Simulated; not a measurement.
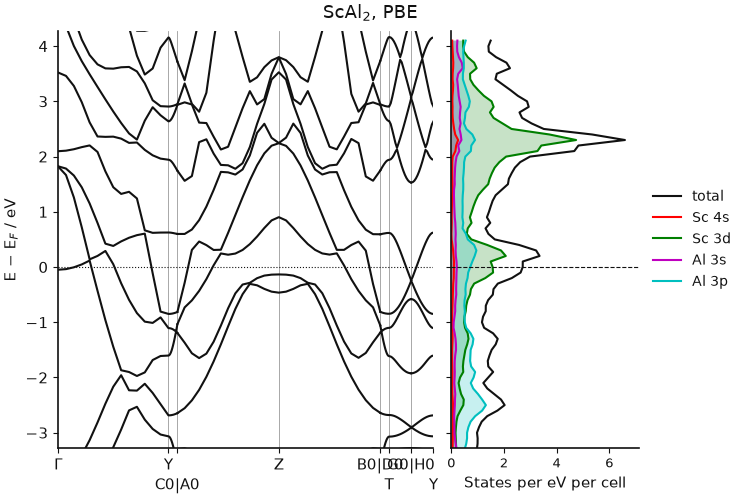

Band structure and density of states of ScAl2, space group Fmmm, 3 atoms in the cell. DFT PBE, scalar-relativistic, plane waves, PAW, no spin polarisation, 16×16×16 k mesh, 420 eV cutoff, Gaussian smearing of 0.1 eV. Energies are counted from the Fermi level. The partial curves are projected on Löwdin-orthogonalised atomic shells.

A metal: 4 bands cross the Fermi level along this path. Bands cross the Fermi level on Γ–Y, A0–Z, Z–B0, T–G0 and H0–Y, and not on Y–C0 and D0–T. At T the nearest levels lie 0.85 eV below and 0.62 eV above the Fermi level. The density of states at the Fermi level is about 2.7 per eV and cell (mean within 0.25 eV), or 0.92 per atom.

The structure is an invented one, so it need not be a known or stable phase.

Run time: the PBE single point behind this (3 atoms in its input) took 46 s of wall time on one thread of Intel Xeon 6975P-C (Granite Rapids), with a peak memory of 0.99 GiB. The host was shared, so the time is rough. The program was a development build.
